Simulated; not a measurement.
**WO3 (ReO3 type): from the first guess to the electronic structure**

Task: find the zero-pressure cell of WO3 (ReO3 type) and describe its electrons. The start comes from a prototype table, not from a measured structure.

Method: DFT PBE, scalar-relativistic, plane waves, PAW.

**1. The starting structure**

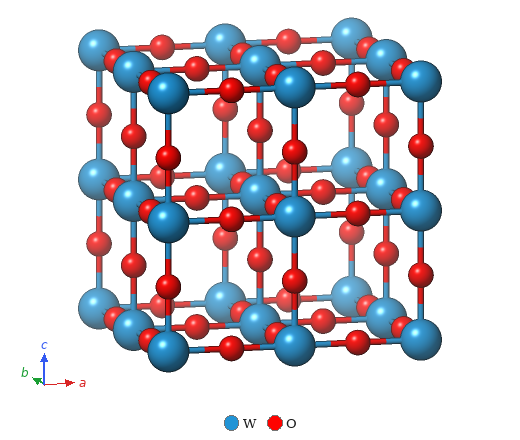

Start, viewed slightly off an axis; tungsten blue, oxygen red. 2×2×2 cells are drawn. Atoms on the faces are drawn again on the opposite ones.

Coordinates:

```xyz
4
Lattice="4.0000 0.0000 0.0000 0.0000 4.0000 0.0000 0.0000 0.0000 4.0000" Properties=species:S:1:pos:R:3 pbc="T T T"
W     0.0000    0.0000    0.0000
O     2.0000    0.0000    0.0000
O     0.0000    0.0000    2.0000
O     0.0000    2.0000    0.0000
```

**2. At the starting volume**

File input.yaml:

```yaml
crystal:
  lattice:
    - [4.0, 0.0, 0.0]
    - [0.0, 4.0, 0.0]
    - [0.0, 0.0, 4.0]
  atoms:
    - { symbol: W, position: [0.0, 0.0, 0.0] }
    - { symbol: O, position: [0.5, 0.0, 0.0] }
    - { symbol: O, position: [0.0, 0.0, 0.5] }
    - { symbol: O, position: [0.0, 0.5, 0.0] }
basis:
  ecutwfc: 420
  ecutrho_ratio: 4
kpoints:
  mp_grid: { grid: [8, 8, 8] }
hamiltonian:
  xc: pbe
scf:
  occupations: { method: gaussian, width: 0.05 }
output:
  forces: true
  stress: true
  eigenvalues: true
```

Command:

```console
$ dft run input.yaml --threads 2 --pin off --max-ram 2662MiB --backend cpu --events-out ev --progress --plain --runs-dir out
```

The log of the run, shortened:

```text
Warning: RAYON_NUM_THREADS=2 ignored (pool sized by the plan → 2); use --threads N
[...]
Pseudopotentials: kind: paw
Pseudopotential: W, paw, valence charge 14, recommended cutoff 420 eV (normal), W.paw
Pseudopotential: O, paw, valence charge 6, recommended cutoff 420 eV (normal), O.paw
Functional definition: PBE
[...]
Crystal: 4 atoms, lattice volume = 64.000 Å³
Basis set: ecut = 420 eV, 1237 PW (Γ), exchange–correlation on 54×54×54 points (8 copies of the dense FFT grid, shifted against one another)
Bands: 20, of which v1, the nominal top of the filled ones, is band 16 counted from 1 (15 counted from 0)
Symmetry: 48 space group operations
Space group: Pm-3m (ITA 221), of the structure as read, at distance tolerance 4.0e-5 Å
k-points: 35 of 512
[...]
SCF iter   1: F=—  HF=-12087.618462 eV  |F-HF|=—  |Δ(HF+E_count)|=         —  Δρ=3.54e-3  dr2=1.82e-3  ethr=1.77e-3  ⟨swp⟩=5.9  Hψ=3423  notcnv=0
[...]
SCF iter   7: F=-12087.618160 eV  HF=-12087.618160 eV  |F-HF|=2.29e-10  |Δ(HF+E_count)|=   1.26e-7  Δρ=2.98e-6  dr2=5.54e-9  ethr=3.13e-10  ⟨swp⟩=5.6  Hψ=2743  notcnv=0
[...]
SCF converged after 7 iterations
Free energy (F): -12087.618160 eV
[...]
E sigma→0 (E₀):  -12087.618160 eV
Fermi energy:    4.454453 eV
[...]
--- Forces (eV/Å), atoms counted from 1 ---
  atom   1  W     -0.00000000    -0.00000000     0.00000000
  atom   2  O      0.00000000    -0.00000000    -0.00000000
  atom   3  O      0.00000000    -0.00000000     0.00000000
  atom   4  O      0.00000000    -0.00000000     0.00000000
[...]
--- Stress (GPa, compression-positive) ---
      -22.880656       0.000000      -0.000000
        0.000000     -22.880656       0.000000
        0.000000       0.000000     -22.880656
  P = ⅓ Tr σ = -22.8807 GPa (-228.807 kbar)
--- Band table (eV; the first three rows and the last of 35) ---
  k-point 0: bands = ["-71.0836", "-35.1189", "-35.1189", "-35.1189", "-13.5244", "-12.8132", "-12.8132", "1.2520", "1.2520", "1.2520", "3.2956", "3.2956", "3.2956", "3.3003", "3.3003", "3.3003", "4.6750", "4.6750", "4.6750", "8.3091"]
[...]
```

It took 1.2 s on 2 threads of Arm Neoverse V2, shared host; peak memory 0.33 GiB.

This gives: volume 16.000 Å³/atom, pressure -22.88 GPa, gap on the mesh 0.45 eV.

**3. Volume 14.400 Å³/atom**

Changes to input.yaml since step 2:

```diff
@@ -2,5 +2,5 @@
   lattice:
-    - [4.0, 0.0, 0.0]
-    - [0.0, 4.0, 0.0]
-    - [0.0, 0.0, 4.0]
+    - [3.8619575384, 0.0, 0.0]
+    - [0.0, 3.8619575384, 0.0]
+    - [0.0, 0.0, 3.8619575384]
   atoms:
```

Command:

```console
$ dft run input.yaml --threads 2 --pin off --max-ram 2662MiB --backend cpu --events-out ev --progress --plain --runs-dir out
```

The log of the run, shortened:

```text
Warning: RAYON_NUM_THREADS=2 ignored (pool sized by the plan → 2); use --threads N
[...]
[... 4 set-up lines as earlier in the session ...]
[...]
Crystal: 4 atoms, lattice volume = 57.600 Å³
Basis set: ecut = 420 eV, 1141 PW (Γ), exchange–correlation on 54×54×54 points (8 copies of the dense FFT grid, shifted against one another)
Bands: 20, of which v1, the nominal top of the filled ones, is band 16 counted from 1 (15 counted from 0)
[... 1 set-up line as earlier in the session ...]
Space group: Pm-3m (ITA 221), of the structure as read, at distance tolerance 3.9e-5 Å
k-points: 35 of 512
[...]
SCF iter   1: F=—  HF=-12088.234015 eV  |F-HF|=—  |Δ(HF+E_count)|=         —  Δρ=3.29e-3  dr2=1.24e-3  ethr=1.77e-3  ⟨swp⟩=5.9  Hψ=3453  notcnv=0
[...]
SCF iter   6: F=-12088.233018 eV  HF=-12088.233018 eV  |F-HF|=3.48e-8  |Δ(HF+E_count)|=   3.74e-8  Δρ=1.17e-5  dr2=7.92e-8  ethr=3.13e-10  ⟨swp⟩=5.7  Hψ=2967  notcnv=0
[...]
SCF converged after 6 iterations
Free energy (F): -12088.233018 eV
[...]
E sigma→0 (E₀):  -12088.233018 eV
Fermi energy:    5.805781 eV
[...]
--- Forces (eV/Å), atoms counted from 1 ---
  atom   1  W     -0.00000000     0.00000000     0.00000000
  atom   2  O     -0.00000000    -0.00000000    -0.00000000
  atom   3  O      0.00000000     0.00000000     0.00000000
  atom   4  O      0.00000000     0.00000000    -0.00000000
[...]
--- Stress (GPa, compression-positive) ---
       -6.106648       0.000000       0.000000
       -0.000000      -6.106648       0.000000
        0.000000       0.000000      -6.106648
  P = ⅓ Tr σ = -6.1066 GPa (-61.066 kbar)
--- Band table (eV; the first three rows and the last of 35) ---
  k-point 0: bands = ["-69.4347", "-33.5833", "-33.5833", "-33.5833", "-12.7175", "-11.9474", "-11.9474", "2.4526", "2.4526", "2.4526", "4.4163", "4.4163", "4.4163", "4.4977", "4.4977", "4.4977", "6.0984", "6.0984", "6.0984", "10.6518"]
[...]
```

Wall time 1 s (2 threads of Arm Neoverse V2, shared host); peak memory 0.33 GiB.

In short: volume 14.400 Å³/atom, pressure -6.11 GPa, mesh gap 0.59 eV.

**4. Volume 13.994 Å³/atom**

Changes to input.yaml since step 3:

```diff
@@ -2,5 +2,5 @@
   lattice:
-    - [3.8619575384, 0.0, 0.0]
-    - [0.0, 3.8619575384, 0.0]
-    - [0.0, 0.0, 3.8619575384]
+    - [3.8252885749, 0.0, 0.0]
+    - [0.0, 3.8252885749, 0.0]
+    - [0.0, 0.0, 3.8252885749]
   atoms:
```

Command:

```console
$ dft run input.yaml --threads 2 --pin off --max-ram 2662MiB --backend cpu --events-out ev --progress --plain --runs-dir out
```

The log of the run, shortened:

```text
Warning: RAYON_NUM_THREADS=2 ignored (pool sized by the plan → 2); use --threads N
[...]
[... 4 set-up lines as earlier in the session ...]
[...]
Crystal: 4 atoms, lattice volume = 55.975 Å³
Basis set: ecut = 420 eV, 1045 PW (Γ), exchange–correlation on 54×54×54 points (8 copies of the dense FFT grid, shifted against one another)
Bands: 20, of which v1, the nominal top of the filled ones, is band 16 counted from 1 (15 counted from 0)
[... 1 set-up line as earlier in the session ...]
Space group: Pm-3m (ITA 221), of the structure as read, at distance tolerance 3.8e-5 Å
k-points: 35 of 512
[...]
SCF iter   1: F=—  HF=-12088.265111 eV  |F-HF|=—  |Δ(HF+E_count)|=         —  Δρ=3.27e-3  dr2=1.19e-3  ethr=1.77e-3  ⟨swp⟩=5.9  Hψ=3463  notcnv=0
[...]
SCF iter   6: F=-12088.264121 eV  HF=-12088.264121 eV  |F-HF|=2.37e-8  |Δ(HF+E_count)|=   2.87e-7  Δρ=1.11e-5  dr2=6.03e-8  ethr=3.13e-10  ⟨swp⟩=3.3  Hψ=2976  notcnv=0
[...]
SCF converged after 6 iterations
Free energy (F): -12088.264121 eV
[...]
E sigma→0 (E₀):  -12088.264121 eV
Fermi energy:    6.194895 eV
[...]
--- Forces (eV/Å), atoms counted from 1 ---
  atom   1  W     -0.00000000    -0.00000000     0.00000000
  atom   2  O     -0.00000000    -0.00000000     0.00000000
  atom   3  O      0.00000000     0.00000000    -0.00000000
  atom   4  O      0.00000000     0.00000000     0.00000000
[...]
--- Stress (GPa, compression-positive) ---
        0.157913       0.000000       0.000000
       -0.000000       0.157913      -0.000000
        0.000000      -0.000000       0.157913
  P = ⅓ Tr σ = 0.1579 GPa (1.579 kbar)
--- Band table (eV; the first three rows and the last of 35) ---
  k-point 0: bands = ["-68.9553", "-33.1419", "-33.1419", "-33.1419", "-12.4820", "-11.6996", "-11.6996", "2.8070", "2.8070", "2.8070", "4.7394", "4.7394", "4.7394", "4.8527", "4.8527", "4.8527", "6.5076", "6.5076", "6.5076", "11.3394"]
[...]
```

It took 1 s on 2 threads of Arm Neoverse V2, shared host; peak memory 0.32 GiB.

Read off: volume 13.994 Å³/atom, pressure 0.16 GPa, mesh gap 0.63 eV.

**5. Stepping to 14.003 Å³/atom**

Changes to input.yaml since step 4:

```diff
@@ -2,5 +2,5 @@
   lattice:
-    - [3.8252885749, 0.0, 0.0]
-    - [0.0, 3.8252885749, 0.0]
-    - [0.0, 0.0, 3.8252885749]
+    - [3.8261531403, 0.0, 0.0]
+    - [0.0, 3.8261531403, 0.0]
+    - [0.0, 0.0, 3.8261531403]
   atoms:
```

Command:

```console
$ dft run input.yaml --threads 2 --pin off --max-ram 2662MiB --backend cpu --events-out ev --progress --plain --runs-dir out
```

The log of the run, shortened:

```text
Warning: RAYON_NUM_THREADS=2 ignored (pool sized by the plan → 2); use --threads N
[...]
[... 4 set-up lines as earlier in the session ...]
[...]
Crystal: 4 atoms, lattice volume = 56.013 Å³
Basis set: ecut = 420 eV, 1045 PW (Γ), exchange–correlation on 54×54×54 points (8 copies of the dense FFT grid, shifted against one another)
Bands: 20, of which v1, the nominal top of the filled ones, is band 16 counted from 1 (15 counted from 0)
[... 2 set-up lines as earlier in the session ...]
k-points: 35 of 512
[...]
SCF iter   1: F=—  HF=-12088.265116 eV  |F-HF|=—  |Δ(HF+E_count)|=         —  Δρ=3.27e-3  dr2=1.19e-3  ethr=1.77e-3  ⟨swp⟩=5.9  Hψ=3466  notcnv=0
[...]
SCF iter   6: F=-12088.264123 eV  HF=-12088.264123 eV  |F-HF|=2.35e-8  |Δ(HF+E_count)|=   2.83e-7  Δρ=1.10e-5  dr2=6.02e-8  ethr=3.13e-10  ⟨swp⟩=3.2  Hψ=2965  notcnv=0
[...]
SCF converged after 6 iterations
Free energy (F): -12088.264123 eV
[...]
E sigma→0 (E₀):  -12088.264123 eV
Fermi energy:    6.185567 eV
[...]
--- Forces (eV/Å), atoms counted from 1 ---
  atom   1  W     -0.00000000     0.00000000     0.00000000
  atom   2  O     -0.00000000    -0.00000000    -0.00000000
  atom   3  O      0.00000000     0.00000000     0.00000000
  atom   4  O      0.00000000     0.00000000     0.00000000
[...]
--- Stress (GPa, compression-positive) ---
       -0.000333      -0.000000       0.000000
        0.000000      -0.000333       0.000000
        0.000000       0.000000      -0.000333
  P = ⅓ Tr σ = -0.0003 GPa (-0.003 kbar)
--- Band table (eV; the first three rows and the last of 35) ---
  k-point 0: bands = ["-68.9668", "-33.1524", "-33.1524", "-33.1524", "-12.4877", "-11.7056", "-11.7056", "2.7985", "2.7985", "2.7985", "4.7317", "4.7317", "4.7317", "4.8441", "4.8441", "4.8441", "6.4978", "6.4978", "6.4978", "11.3229"]
[...]
```

Run time: 1.1 s. Hardware: 2 threads of Arm Neoverse V2, shared host; peak memory 0.32 GiB.

This gives: volume 14.003 Å³/atom, pressure 0.00 GPa, mesh gap 0.63 eV.

**6. The way to zero pressure**

```
step  level   mesh  relaxed  volume (Å³/atom)  pressure (GPa)
   2    PBE  8×8×8  nothing            16.000          -22.88
   3    PBE  8×8×8  nothing            14.400           -6.11
   4    PBE  8×8×8  nothing            13.994            0.16
   5    PBE  8×8×8  nothing            14.003            0.00
```

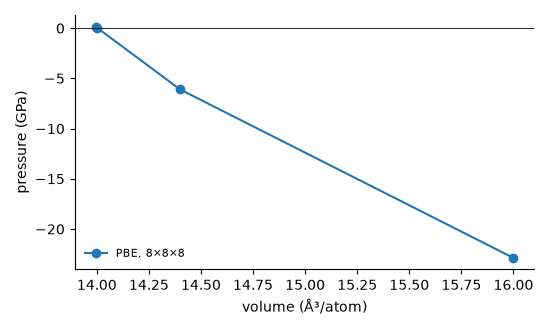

Pressure against volume, run by run.

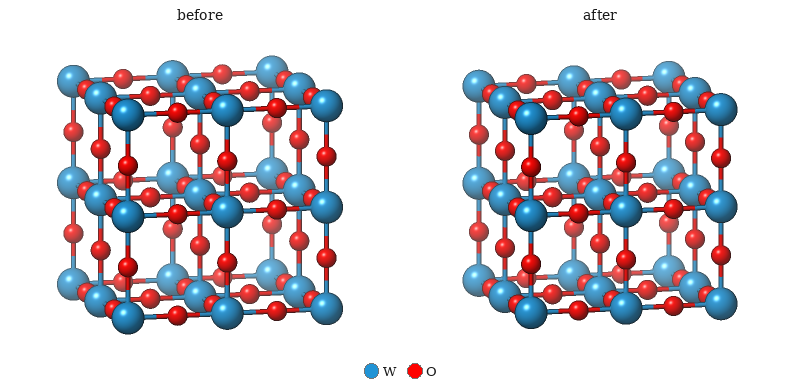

The structure before (left) and after (right), at one scale.

The cell before and after:

| cell as typed | before | after | change |
| --- | --- | --- | --- |
| a (Å) | 4.000 | 3.826 | -4.3 % |
| b (Å) | 4.000 | 3.826 | -4.3 % |
| c (Å) | 4.000 | 3.826 | -4.3 % |
| volume (Å³/atom) | 16.000 | 14.003 | -12.5 % |
| shortest distance (Å) | 2.000 | 1.913 | -4.3 % |
| space group | Pm-3m | Pm-3m | same |

(Part 1 of 2 ends here.)
